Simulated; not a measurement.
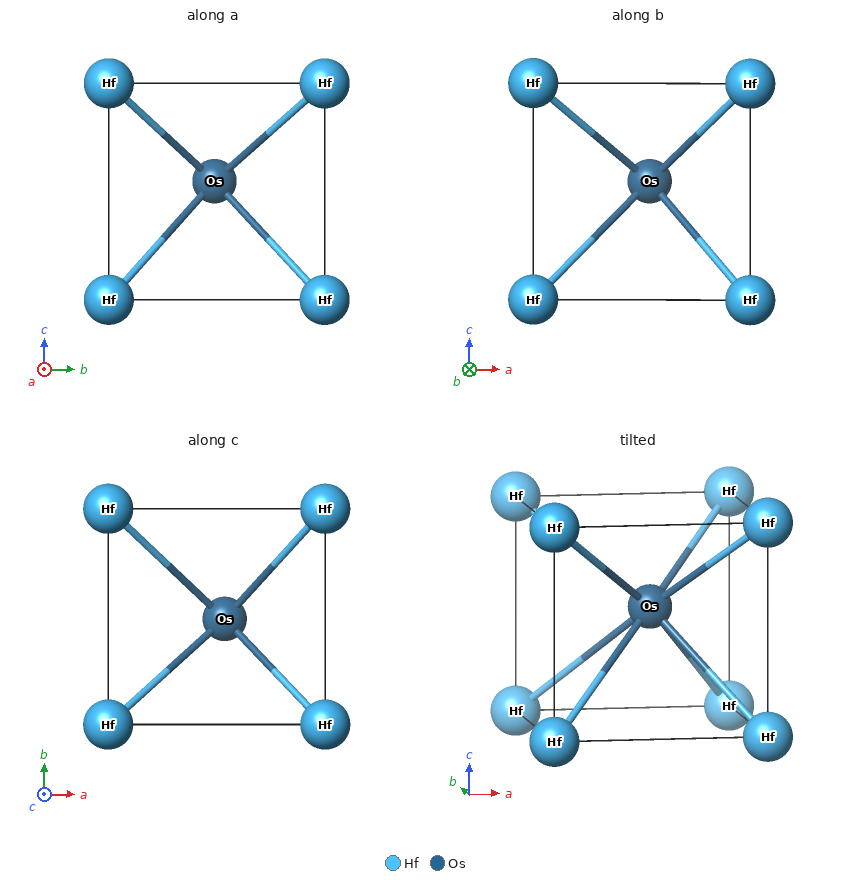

An orthographic ball-and-stick view of the structure, along the a axis, along the b axis, along the c axis and slightly off an axis. The unit cell is drawn as a box.

Lattice parameters: a = 3.2400 Å, b = 3.2217 Å, c = 3.2319 Å, α = 90.036°, β = 90.174°, γ = 90.007°.

Give the structure in the form of a CIF in P1 with every atom of the cell, with free fractional coordinates to two decimals.

Answer.
```cif
data_structure
_symmetry_space_group_name_H-M 'P 1'
_symmetry_Int_Tables_number 1
_cell_length_a 3.2400
_cell_length_b 3.2217
_cell_length_c 3.2319
_cell_angle_alpha 90.036
_cell_angle_beta 90.174
_cell_angle_gamma 90.007
_cell_volume 33.74
loop_
_atom_site_label
_atom_site_type_symbol
_atom_site_fract_x
_atom_site_fract_y
_atom_site_fract_z
_atom_site_occupancy
Hf1 Hf 0.00 0.00 0.00 1
Os1 Os 0.54 0.49 0.55 1
```

The picture shows a generated cell, made by substituting some atoms of a known structure, with the atoms shaken; the geometry isn't optimised. It was the input of a calculation with the program.

At this level of theory the cell isn't at rest (compressed, at 32 GPa and force components up to 1.6 eV/Å), so its distances can differ from those at equilibrium, the more so the softer the solid.

Cost: the run behind this (2 atoms in its input) needed 37 s (wall time) on one thread (processor not recorded). The program was a development build.
